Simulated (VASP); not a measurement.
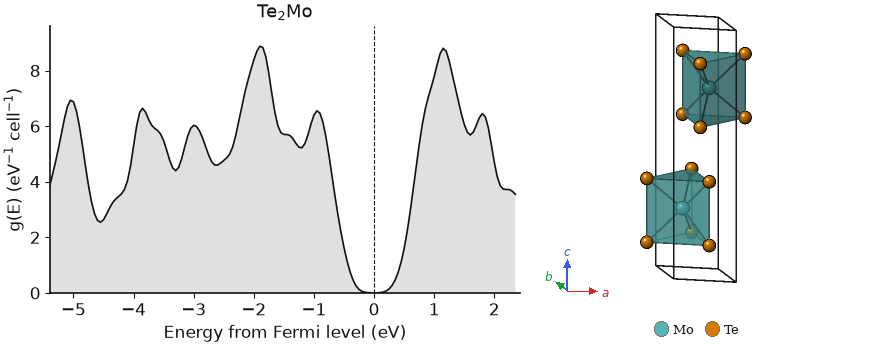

Density of states of Te₂Mo, space group P6_3/mmc (No. 194), 6 atoms in the cell, 2H (MoS2) bulk type, beside the structure. Computed with VASP 6.6.1: DFT, PBE, plane waves, PAW, 12×12×2 k mesh, 520 eV cutoff, Fermi-Dirac smearing of 0.02 eV. Energies are counted from the Fermi level. The curve is built from the levels of the k mesh with Gaussians 0.3 eV wide, which also blur the band edges.

There is a gap; over the k points computed it is 0.77 eV (indirect; the smallest direct gap is 1.00 eV). Within the window shown, the tallest peak of the filled states lies 1.5 eV under the valence-band top, at about 8.9 states per eV and cell.

Spin-orbit coupling is left out, which matters for Te.

Cost: the PBE single point behind this (6 atoms in its input) took 3.6 min (wall time) on one MPI rank of Intel Xeon Platinum 8488C. Launch command: `mpirun -np 1 vasp_std`. The host was shared, so the time is rough.
